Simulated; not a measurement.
# Geometry relaxation, with input and output: Co (part 2 of 4)

The same run, continued: Co (2 atoms in the cell); DFT, revPBE, plane waves (420 eV) with PAW, scalar-relativistic, spin-polarised; cutoff 420 eV, 11×11×11 k-mesh, Fermi–Dirac smearing of 0.05 eV, collinear spins. The structure was built on a prototype by a generator; it need not be a known phase.

Geometry of the input (Å; fractional positions):
```
0.0000  2.4634  2.4634
2.4634  0.0000  2.4634
2.4634  2.4634  0.0000
Co 0.1250  0.1250  0.1250
Co 0.8750  0.8750  0.8750
```

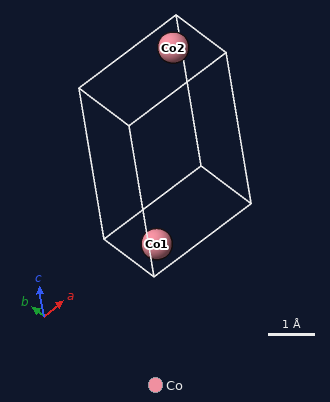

*The geometry at step 1 of the log (ball-and-stick view of the cell of the calculation, seen slightly off an axis; atoms are numbered from 1 in the order of the input).*

Output, continued
```
SCF iter   1: F=—  HF=-10254.081743 eV  |F-HF|=—  |Δ(HF+E_count)|=         —  Δρ=4.38e-2 (↑4.38e-2 ↓4.38e-2)  dr2=6.32e-1  dr2_m=2.24e-1  M=-0.000 μB ∫|m|=2.747 μB  β_m=0.30  ethr=1.84e-3  ⟨swp⟩=1.0  Hψ=13723  notcnv=0
Mixer restart at iter 1: flushing history
preconditioner: auto → Kerker (q_TF=auto, 2.787 Å⁻¹)  [metal: Δε(μ)=0.017 eV  Ē_g=7.176 eV  σ=0.050 eV  W_gap=0.08  n_scr=14 (ndim 8)  ℏωp=28.8 eV  f_vac=0.000  D(μ)=4.00/eV (n_scr^D=58)]
spin=Collinear: Kerker preconditioning applied to the charge; magnetization (m = ρ↑ − ρ↓) channel mixes plain (no charge-response kernel on spin).
SCF iter   2: F=—  HF=-10254.269067 eV  |F-HF|=—  |Δ(HF+E_count)|=   1.87e-1  Δρ=3.34e-2 (↑3.34e-2 ↓3.34e-2)  dr2=1.58e-1  dr2_m=2.59e-1  M=-0.000 μB ∫|m|=2.568 μB  β_m=0.46  ethr=1.84e-3  ⟨swp⟩=3.0  Hψ=4208  notcnv=0
SCF iter   3: F=—  HF=-10255.872675 eV  |F-HF|=—  |Δ(HF+E_count)|=         —  Δρ=1.17e-1 (↑1.17e-1 ↓1.17e-1)  dr2=2.57e-1  dr2_m=3.68e0  M=0.000 μB ∫|m|=1.010 μB  β_m=0.46  ethr=4.66e-4  ⟨swp⟩=2.5  Hψ=4022  notcnv=0
Mixer restart at iter 3: flushing history
SCF iter   4: F=—  HF=-10256.327414 eV  |F-HF|=—  |Δ(HF+E_count)|=   4.55e-1  Δρ=8.48e-2 (↑8.48e-2 ↓8.48e-2)  dr2=2.20e-1  dr2_m=1.93e0  M=0.000 μB ∫|m|=0.688 μB  β_m=0.60  ethr=4.66e-4  ⟨swp⟩=2.2  Hψ=4306  notcnv=0
SCF iter   5: F=—  HF=-10256.576040 eV  |F-HF|=—  |Δ(HF+E_count)|=   2.49e-1  Δρ=9.97e-3 (↑9.97e-3 ↓9.97e-3)  dr2=3.67e-2  dr2_m=2.11e-2  M=0.000 μB ∫|m|=0.073 μB  β_m=0.76  ethr=4.66e-4  ⟨swp⟩=3.0  Hψ=5534  notcnv=0  defer=6
SCF iter   6: F=—  HF=-10256.569690 eV  |F-HF|=—  |Δ(HF+E_count)|=   6.35e-3  Δρ=4.20e-3 (↑4.20e-3 ↓4.20e-3)  dr2=8.84e-3  dr2_m=3.94e-4  M=-0.000 μB ∫|m|=0.014 μB  β_m=0.88  ethr=1.08e-4  ⟨swp⟩=2.0  Hψ=4320  notcnv=0  defer=6
SCF iter   7: F=—  HF=-10256.575822 eV  |F-HF|=—  |Δ(HF+E_count)|=   6.13e-3  Δρ=1.61e-3 (↑1.60e-3 ↓1.61e-3)  dr2=1.44e-3  dr2_m=6.10e-5  M=-0.000 μB ∫|m|=0.004 μB  β_m=0.82  ethr=2.60e-5  ⟨swp⟩=2.0  Hψ=5144  notcnv=0  defer=6
SCF iter   8: F=—  HF=-10256.575609 eV  |F-HF|=—  |Δ(HF+E_count)|=   2.14e-4  Δρ=2.25e-3 (↑2.25e-3 ↓2.24e-3)  dr2=3.12e-3  dr2_m=6.32e-6  M=-0.000 μB ∫|m|=0.001 μB  β_m=0.68  ethr=4.24e-6  ⟨swp⟩=2.0  Hψ=5138  notcnv=0  defer=6
SCF iter   9: F=—  HF=-10256.575088 eV  |F-HF|=—  |Δ(HF+E_count)|=   5.21e-4  Δρ=4.07e-4 (↑4.03e-4 ↓4.07e-4)  dr2=1.14e-4  dr2_m=6.18e-7  M=-0.000 μB ∫|m|=0.001 μB  β_m=0.84  ethr=4.24e-6  ⟨swp⟩=2.3  Hψ=5319  notcnv=0  defer=6
SCF iter  10: F=—  HF=-10256.575136 eV  |F-HF|=—  |Δ(HF+E_count)|=   4.77e-5  Δρ=1.49e-4 (↑7.70e-5 ↓1.49e-4)  dr2=7.26e-6  dr2_m=8.06e-7  M=-0.000 μB ∫|m|=0.000 μB  β_m=0.76  ethr=3.36e-7  ⟨swp⟩=2.1  Hψ=3600  notcnv=0  defer=6
SCF iter  11: F=—  HF=-10256.575105 eV  |F-HF|=—  |Δ(HF+E_count)|=   3.07e-5  Δρ=7.13e-5 (↑7.13e-5 ↓2.74e-5)  dr2=1.24e-6  dr2_m=2.43e-7  M=-0.000 μB ∫|m|=0.000 μB  β_m=0.67  ethr=2.13e-8  ⟨swp⟩=2.0  Hψ=3606  notcnv=0  defer=6
SCF iter  12: F=—  HF=-10256.575106 eV  |F-HF|=—  |Δ(HF+E_count)|=   5.00e-7  Δρ=1.24e-5 (↑1.24e-5 ↓7.89e-6)  dr2=6.64e-8  dr2_m=7.25e-9  M=-0.000 μB ∫|m|=0.000 μB  β_m=0.83  ethr=3.64e-9  ⟨swp⟩=2.0  Hψ=3603  notcnv=0  defer=6
SCF iter  13: F=—  HF=-10256.575106 eV  |F-HF|=—  |Δ(HF+E_count)|=   1.07e-7  Δρ=7.73e-6 (↑7.73e-6 ↓5.35e-6)  dr2=1.08e-8  dr2_m=7.28e-9  M=-0.000 μB ∫|m|=0.000 μB  β_m=0.92  ethr=1.95e-10  ⟨swp⟩=2.0  Hψ=3592  notcnv=0  defer=6
SCF iter  14: F=—  HF=-10256.575106 eV  |F-HF|=—  |Δ(HF+E_count)|=   9.07e-9  Δρ=4.09e-6 (↑3.98e-6 ↓4.09e-6)  dr2=1.23e-8  dr2_m=3.13e-10  M=-0.000 μB ∫|m|=0.000 μB  β_m=0.96  ethr=3.18e-11  ⟨swp⟩=2.0  Hψ=3610  notcnv=0  defer=6
SCF iter  15: F=—  HF=-10256.575106 eV  |F-HF|=—  |Δ(HF+E_count)|=  1.69e-10  Δρ=1.62e-6 (↑1.62e-6 ↓6.77e-7)  dr2=9.38e-10  dr2_m=1.08e-10  M=-0.000 μB ∫|m|=0.000 μB  β_m=0.68  ethr=3.18e-11  ⟨swp⟩=2.0  Hψ=7310  notcnv=0
SCF iter  16: F=—  HF=-10256.575106 eV  |F-HF|=—  |Δ(HF+E_count)|=   1.58e-9  Δρ=8.56e-6 (↑8.56e-6 ↓7.65e-6)  dr2=5.84e-10  dr2_m=1.78e-8  M=-0.000 μB ∫|m|=0.000 μB  β_m=0.68  ethr=2.76e-12  ⟨swp⟩=2.2  Hψ=4983  notcnv=0
SCF iter  17: F=-10256.575106 eV  HF=-10256.575106 eV  |F-HF|=2.00e-8  |Δ(HF+E_count)|=   2.50e-8  Δρ=3.22e-5 (↑3.22e-5 ↓2.91e-5)  dr2=2.50e-9  dr2_m=2.57e-7  M=-0.001 μB ∫|m|=0.001 μB  β_m=0.60  ethr=1.72e-12  ⟨swp⟩=2.0  Hψ=4118  notcnv=0  defer=6  recentre
SCF iter  18: F=-10256.575106 eV  HF=-10256.575106 eV  |F-HF|=1.90e-8  |Δ(HF+E_count)|=  3.02e-10  Δρ=3.13e-5 (↑3.13e-5 ↓2.97e-5)  dr2=1.76e-9  dr2_m=2.55e-7  M=-0.001 μB ∫|m|=0.001 μB  β_m=0.57  ethr=1.72e-12  ⟨swp⟩=2.0  Hψ=3518  notcnv=0  defer=6
SCF iter  19: F=-10256.575106 eV  HF=-10256.575106 eV  |F-HF|=2.88e-7  |Δ(HF+E_count)|=   3.89e-7  Δρ=1.22e-4 (↑1.21e-4 ↓1.22e-4)  dr2=4.22e-9  dr2_m=4.04e-6  M=-0.003 μB ∫|m|=0.003 μB  β_m=0.31  ethr=1.72e-12  ⟨swp⟩=3.1  Hψ=5439  notcnv=0  defer=6
SCF iter  20: F=-10256.575107 eV  HF=-10256.575108 eV  |F-HF|=1.75e-6  |Δ(HF+E_count)|=   2.12e-6  Δρ=3.00e-4 (↑3.00e-4 ↓3.00e-4)  dr2=9.93e-9  dr2_m=2.47e-5  M=-0.006 μB ∫|m|=0.007 μB  β_m=0.24  ethr=1.72e-12  ⟨swp⟩=3.0  Hψ=5666  notcnv=0  defer=6
SCF iter  21: F=-10256.575109 eV  HF=-10256.575117 eV  |F-HF|=7.58e-6  |Δ(HF+E_count)|=   8.66e-6  Δρ=6.29e-4 (↑6.29e-4 ↓6.29e-4)  dr2=1.44e-8  dr2_m=1.08e-4  M=-0.014 μB ∫|m|=0.014 μB  β_m=0.22  ethr=1.72e-12  ⟨swp⟩=4.0  Hψ=7255  notcnv=0  defer=6
SCF iter  22: F=-10256.575122 eV  HF=-10256.575155 eV  |F-HF|=3.30e-5  |Δ(HF+E_count)|=   3.76e-5  Δρ=1.32e-3 (↑1.31e-3 ↓1.32e-3)  dr2=1.99e-8  dr2_m=4.73e-4  M=-0.029 μB ∫|m|=0.029 μB  β_m=0.22  ethr=1.72e-12  ⟨swp⟩=4.1  Hψ=7610  notcnv=0  defer=6
SCF iter  23: F=-10256.575171 eV  HF=-10256.575309 eV  |F-HF|=1.38e-4  |Δ(HF+E_count)|=   1.54e-4  Δρ=2.68e-3 (↑2.67e-3 ↓2.68e-3)  dr2=4.08e-7  dr2_m=1.96e-3  M=-0.058 μB ∫|m|=0.059 μB  β_m=0.20  ethr=1.72e-12  ⟨swp⟩=4.0  Hψ=7792  notcnv=0  defer=6
SCF iter  24: F=-10256.575369 eV  HF=-10256.575920 eV  |F-HF|=5.51e-4  |Δ(HF+E_count)|=   6.11e-4  Δρ=5.38e-3 (↑5.33e-3 ↓5.38e-3)  dr2=1.42e-6  dr2_m=7.87e-3  M=-0.117 μB ∫|m|=0.119 μB  β_m=0.17  ethr=1.72e-12  ⟨swp⟩=5.3  Hψ=8863  notcnv=0  defer=6
SCF iter  25: F=-10256.576124 eV  HF=-10256.578232 eV  |F-HF|=2.11e-3  |Δ(HF+E_count)|=   2.31e-3  Δρ=1.05e-2 (↑1.04e-2 ↓1.05e-2)  dr2=7.66e-6  dr2_m=3.00e-2  M=-0.230 μB ∫|m|=0.235 μB  β_m=0.12  ethr=1.72e-12  ⟨swp⟩=5.3  Hψ=9856  notcnv=0  defer=6
SCF iter  26: F=-10256.578601 eV  HF=-10256.585446 eV  |F-HF|=6.84e-3  |Δ(HF+E_count)|=   7.21e-3  Δρ=1.90e-2 (↑1.86e-2 ↓1.90e-2)  dr2=4.93e-5  dr2_m=9.68e-2  M=-0.431 μB ∫|m|=0.439 μB  β_m=0.25  ethr=1.72e-12  ⟨swp⟩=5.9  Hψ=10540  notcnv=0  defer=6
SCF iter  27: F=-10256.582756 eV  HF=-10256.592624 eV  |F-HF|=9.87e-3  |Δ(HF+E_count)|=   7.18e-3  Δρ=2.31e-2 (↑2.22e-2 ↓2.31e-2)  dr2=1.65e-4  dr2_m=1.41e-1  M=-0.642 μB ∫|m|=0.658 μB  β_m=0.72  ethr=1.72e-12  ⟨swp⟩=6.4  Hψ=11096  notcnv=0  defer=6
SCF iter  28: F=-10256.576946 eV  HF=-10256.580801 eV  |F-HF|=3.85e-3  |Δ(HF+E_count)|=   1.18e-2  Δρ=1.42e-2 (↑1.39e-2 ↓1.42e-2)  dr2=3.51e-5  dr2_m=5.43e-2  M=-0.312 μB ∫|m|=0.318 μB  β_m=0.72  ethr=1.72e-12  ⟨swp⟩=6.4  Hψ=11339  notcnv=0  defer=6  recentre
SCF iter  29: F=-10256.578091 eV  HF=-10256.584063 eV  |F-HF|=5.97e-3  |Δ(HF+E_count)|=   3.26e-3  Δρ=1.77e-2 (↑1.73e-2 ↓1.77e-2)  dr2=4.08e-5  dr2_m=8.42e-2  M=-0.397 μB ∫|m|=0.405 μB  β_m=0.72  ethr=1.72e-12  ⟨swp⟩=5.2  Hψ=9960  notcnv=0  defer=6  recentre
SCF iter  30: F=-10256.577575 eV  HF=-10256.582561 eV  |F-HF|=4.99e-3  |Δ(HF+E_count)|=   1.50e-3  Δρ=1.61e-2 (↑1.60e-2 ↓1.61e-2)  dr2=2.74e-5  dr2_m=7.07e-2  M=-0.359 μB ∫|m|=0.367 μB  β_m=0.16  ethr=1.72e-12  ⟨swp⟩=5.2  Hψ=8961  notcnv=0  defer=6  recentre
SCF iter  31: F=-10256.584503 eV  HF=-10256.593520 eV  |F-HF|=9.02e-3  |Δ(HF+E_count)|=   1.10e-2  Δρ=2.21e-2 (↑2.11e-2 ↓2.21e-2)  dr2=2.21e-4  dr2_m=1.28e-1  M=-0.718 μB ∫|m|=0.739 μB  β_m=0.62  ethr=1.72e-12  ⟨swp⟩=6.2  Hψ=12183  notcnv=0  defer=6
SCF iter  32: F=-10256.581534 eV  HF=-10256.591587 eV  |F-HF|=1.01e-2  |Δ(HF+E_count)|=   1.93e-3  Δρ=2.29e-2 (↑2.26e-2 ↓2.29e-2)  dr2=4.46e-5  dr2_m=1.42e-1  M=-0.583 μB ∫|m|=0.597 μB  β_m=0.28  ethr=1.72e-12  ⟨swp⟩=6.3  Hψ=11298  notcnv=0  defer=6  recentre
SCF iter  33: F=-10256.587050 eV  HF=-10256.592048 eV  |F-HF|=5.00e-3  |Δ(HF+E_count)|=   4.61e-4  Δρ=1.67e-2 (↑1.62e-2 ↓1.67e-2)  dr2=8.16e-5  dr2_m=7.43e-2  M=-0.826 μB ∫|m|=0.856 μB  β_m=0.87  ethr=1.72e-12  ⟨swp⟩=6.6  Hψ=12682  notcnv=0  defer=6
SCF iter  34: F=-10256.581073 eV  HF=-10256.591394 eV  |F-HF|=1.03e-2  |Δ(HF+E_count)|=   6.54e-4  Δρ=2.33e-2 (↑2.22e-2 ↓2.33e-2)  dr2=2.40e-4  dr2_m=1.42e-1  M=-0.569 μB ∫|m|=0.582 μB  β_m=0.44  ethr=1.72e-12  ⟨swp⟩=6.6  Hψ=12677  notcnv=0  defer=8  recentre
SCF iter  35: F=-10256.589143 eV  HF=-10256.591597 eV  |F-HF|=2.45e-3  |Δ(HF+E_count)|=   2.03e-4  Δρ=1.10e-2 (↑9.84e-3 ↓1.10e-2)  dr2=2.89e-4  dr2_m=2.97e-2  M=-0.965 μB ∫|m|=1.013 μB  β_m=0.62  ethr=1.72e-12  ⟨swp⟩=7.4  Hψ=13944  notcnv=0  defer=8
SCF iter  36: F=-10256.590384 eV  HF=-10256.590440 eV  |F-HF|=5.57e-5  |Δ(HF+E_count)|=   1.16e-3  Δρ=1.80e-3 (↑1.68e-3 ↓1.80e-3)  dr2=3.59e-5  dr2_m=8.08e-4  M=-1.188 μB ∫|m|=1.258 μB  β_m=0.63  ethr=1.72e-12  ⟨swp⟩=6.7  Hψ=13181  notcnv=0  defer=9
SCF iter  37: F=-10256.590435 eV  HF=-10256.590450 eV  |F-HF|=1.54e-5  |Δ(HF+E_count)|=   9.93e-6  Δρ=6.01e-4 (↑4.97e-4 ↓6.01e-4)  dr2=1.65e-5  dr2_m=7.58e-5  M=-1.162 μB ∫|m|=1.231 μB  β_m=0.82  ethr=1.72e-12  ⟨swp⟩=5.4  Hψ=9925  notcnv=0  defer=9
SCF iter  38: F=-10256.590409 eV  HF=-10256.590456 eV  |F-HF|=4.78e-5  |Δ(HF+E_count)|=   6.36e-6  Δρ=3.32e-4 (↑3.32e-4 ↓2.62e-4)  dr2=5.68e-5  dr2_m=1.82e-6  M=-1.154 μB ∫|m|=1.222 μB  β_m=0.82  ethr=1.72e-12  ⟨swp⟩=5.3  Hψ=9618  notcnv=0  defer=9  recentre
SCF iter  39: F=-10256.590452 eV  HF=-10256.590453 eV  |F-HF|=5.22e-7  |Δ(HF+E_count)|=   3.63e-6  Δρ=6.90e-5 (↑6.79e-5 ↓6.90e-5)  dr2=1.64e-6  dr2_m=7.16e-7  M=-1.152 μB ∫|m|=1.221 μB  β_m=0.91  ethr=1.72e-12  ⟨swp⟩=5.6  Hψ=9147  notcnv=0  defer=9
SCF iter  40: F=-10256.590452 eV  HF=-10256.590453 eV  |F-HF|=1.18e-6  |Δ(HF+E_count)|=   6.55e-7  Δρ=7.50e-5 (↑3.17e-5 ↓7.50e-5)  dr2=1.06e-6  dr2_m=4.96e-7  M=-1.152 μB ∫|m|=1.220 μB  β_m=0.79  ethr=1.72e-12  ⟨swp⟩=4.0  Hψ=7448  notcnv=0  defer=9
SCF iter  41: F=-10256.590453 eV  HF=-10256.590453 eV  |F-HF|=1.60e-7  |Δ(HF+E_count)|=   2.55e-7  Δρ=1.86e-5 (↑1.47e-5 ↓1.86e-5)  dr2=1.69e-7  dr2_m=2.22e-8  M=-1.152 μB ∫|m|=1.220 μB  β_m=0.74  ethr=1.72e-12  ⟨swp⟩=4.0  Hψ=7249  notcnv=0  defer=9
SCF iter  42: F=-10256.590453 eV  HF=-10256.590453 eV  |F-HF|=1.73e-8  |Δ(HF+E_count)|=   1.53e-8  Δρ=9.26e-6 (↑9.26e-6 ↓7.70e-6)  dr2=4.82e-8  dr2_m=8.54e-10  M=-1.152 μB ∫|m|=1.221 μB  β_m=0.87  ethr=1.72e-12  ⟨swp⟩=3.1  Hψ=6540  notcnv=0  defer=9
SCF iter  43: F=-10256.590453 eV  HF=-10256.590453 eV  |F-HF|=9.24e-8  |Δ(HF+E_count)|=   1.17e-8  Δρ=1.31e-5 (↑1.31e-5 ↓8.37e-6)  dr2=1.05e-7  dr2_m=1.56e-9  M=-1.152 μB ∫|m|=1.220 μB  β_m=0.87  ethr=1.72e-12  ⟨swp⟩=2.8  Hψ=4825  notcnv=0  defer=9  recentre
SCF iter  44: F=-10256.590453 eV  HF=-10256.590453 eV  |F-HF|=2.58e-8  |Δ(HF+E_count)|=   3.13e-9  Δρ=7.45e-6 (↑7.45e-6 ↓4.69e-6)  dr2=3.31e-8  dr2_m=6.00e-10  M=-1.152 μB ∫|m|=1.220 μB  ethr=1.72e-12  ⟨swp⟩=1.0  Hψ=7380  notcnv=0
at 13 of the mixer's solves, the last at iteration 32, it left a direction of its history that read negative out of its fit and stepped the other way along it
WARN: the starting moments were not kept: 1 of 2 ended reversed and 1 kept their direction, counting a site from 0.1 of the cell's largest site moment. The largest reversed, site 0 (counted from 0, in the order of the report's site_moments_mub), started with +1.7 μB and closes at -5.8e-1 μB in its sphere. The starting moments cancel, and the net magnetisation is 1.2e0 μB in size, over 0.1 of its absolute magnetisation of 1.2e0 μB. The SCF closed on another magnetic arrangement than the starting moments describe; that does not show which of the two is lower. To try another start: change the starting moments (crystal.atoms[].spin, magnetization.per_species, magnetization.initial_magnetization, or on a non-collinear deck that types none of these the spinor_matrix: blocks that start its atoms; where the total moment is fixed, keep their sum and leave initial_magnetization as it is; typed ones take the place of any that the run laid by itself, positive ones on a crystal's lanthanoids without a Hubbard term where scf.initial_density.shell_occupations: [] is typed); see also scf.mixing.spin_hold.
SCF 1 converged in 44 iterations: F = -10256.590453 eV  dr2 = 3.31e-8
  greatest PAW one-centre occupation: 1.000 electrons in one spin orbital (limit 2), on the Co atom at site 1 (counted from 0), in its partial waves of l = 1
relax step   1: F+E_penalty+E_count = -10256.59045308 eV  Δ(F+E_penalty+E_count) = +0.000e0 eV  max|allowed force component| = 5.782e-17 eV/Å  Δτ_max = 0.0000 Å  P = +3.706 GPa  Ω = 29.899 Å³  (44 SCF iters, dr2 threshold 1.00e-7 eV, accepted)
Crystal: 2 atoms, lattice volume = 30.387 Å³
Basis set: ecut = 420 eV, 609 PW (Γ), exchange–correlation on 48×48×48 points (8 copies of the dense FFT grid, shifted against one another)
Initial density: handed on by an earlier stage of this run
Starting moments: Σ|m| = 3.4 μB on 2 of 2 sites; this step starts from the density that it was given
Initial wavefunctions: those handed on with the density
iter 1 solved again at ethr=6.74e-6 eV; its pass at ethr=3.10e-3 eV (dr2=2.29e-3 eV) is discarded
```

Cost: the revPBE relaxation behind this (2 atoms in its input) needed 30 s (wall time) on 2 threads of Intel Xeon 6975P-C (Granite Rapids). Command: `dft run input.yaml --threads 2 --pin off --max-ram 5120MiB --backend cpu --events-out ev --progress --plain --runs-dir out`. The host was shared with other jobs. The program was a development build.
